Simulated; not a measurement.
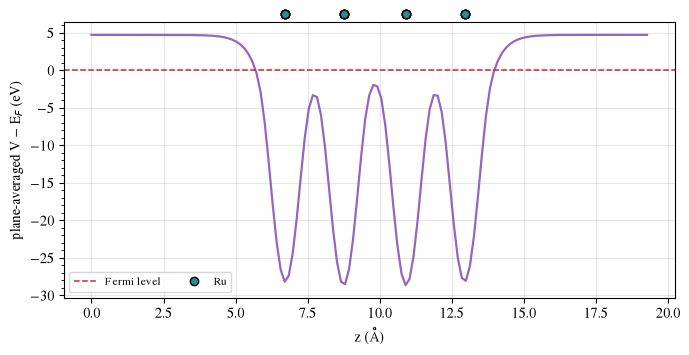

The picture shows: Ru (slab). Plane average of the electrostatic potential energy of an electron across the slab. Circles mark the heights of the atoms.

Computed without spin polarisation.

Computed with DFT r2SCAN, scalar-relativistic, plane waves, PAW.

In a PAW calculation such maps are meaningful between the atoms, not at the nuclei.

```
Ru
1.0
     5.40000    0.00000    0.00000
     2.70000    4.67654    0.00000
     0.00000    0.00000   19.41520
Ru
16
Direct
  0.83333 0.33333 0.05151
  0.33333 0.33333 0.05151
  0.83333 0.83333 0.05151
  0.33333 0.83333 0.05151
  0.00000 0.00000 0.15563
  0.50000 0.00000 0.15563
  0.00000 0.50000 0.15563
  0.50000 0.50000 0.15563
  0.83333 0.33333 0.26734
  0.33333 0.33333 0.26734
  0.83333 0.83333 0.26734
  0.33333 0.83333 0.26734
  0.00000 0.00000 0.37175
  0.50000 0.00000 0.37175
  0.00000 0.50000 0.37175
  0.50000 0.50000 0.37175
```

**How far below the vacuum level is the Fermi level?**

The potential is flat in the vacuum, 4.72 eV above the Fermi level; this is the work function, the same on both faces.

**How thick is the slab, and how wide the vacuum?**

The outermost nuclei are 6.2 Å apart, in 4 atomic planes; the rest of the cell's height, 13.2 Å, is vacuum.

Cost: the r2SCAN relaxation behind this (16 atoms in its input) took 29 s of wall time on 4 threads of Arm Neoverse V2, with a peak memory of 1.5 GiB. Launch command: `dft run input.yaml --threads 4 --pin off --max-ram 10240MiB --backend cpu --events-out ev --progress --plain --runs-dir out`. The host was shared, so the time is rough. The program was a development build.
